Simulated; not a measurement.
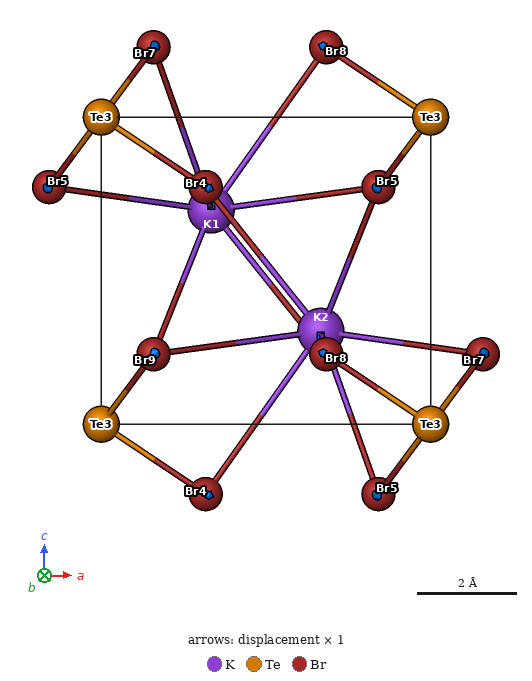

This is a relaxation of solid K2TeBr6 (built on the K2TiF6-164 type type). The starting structure is drawn; blue arrows show the displacements (the part carried along by the change of the cell is left out), at their true length.

A ball-and-stick model of the cell of the calculation, seen along the b axis.

Method: DFT, PBEsol, plane waves, PAW. (plane-wave cutoff 420 eV; k-point mesh 6 × 6 × 4; occupations fermi dirac; smearing width 0.03 eV; no spin polarisation; cell and atoms relaxed; force threshold 0.01 eV/Å; at most 120 steps)

Q: Atoms of which element are displaced furthest, and by how much?

A: Potassium: up to 0.73 Å, against 0.19 Å for bromine.

Q: Describe the change and its energy.

A: The largest moves relative to the cell, 0.73 Å, are those of K atoms. By element the largest moves are K 0.73 Å, Br 0.19 Å. Te stays in place. The volume changes by −5.4 %, with a = b 7.760 → 7.477 Å (−3.7 %), c 6.265 → 6.387 Å (+1.9 %). Near-neighbour distances that change, for instance: Br–K 4.068 → 3.427 Å, Br–K 3.769 → 4.218 Å, Br–K 3.910 → 3.753 Å, Br–Te 2.563 → 2.701 Å. Among the angles between lasting bonds that change: K–Br–Te 95.2° → 86.3°, Br–K–Br 56.3° → 62.0°, Br–K–Br 62.8° → 57.5°. The space group stays P-3m1 (No. 164). The energy falls by 106 meV per atom in 9 accepted moves (10 points after the start). The largest force component goes from 1.4 to 0.0017 eV/Å. Pressure: 2.77 GPa at the start and 0.01 GPa at the end. At 1 point the geometry stayed and the basis and grid were re-selected for the new cell (energy shift of 0.2 meV per atom at most each time).

Limits of the set-up: layers or molecules are held without a dispersion correction, so any spacing between them is unreliable.

Time and hardware: the PBEsol relaxation behind this (9 atoms in its input) took 69 s on 4 threads of Arm Neoverse V1, with a peak memory of 0.9 GiB. Launch command: `dft run input.yaml --threads 4 --pin off --max-ram 4608MiB --backend cpu --events-out ev --progress --plain --runs-dir out`. The host was shared, so the time is rough. The program was a development build.
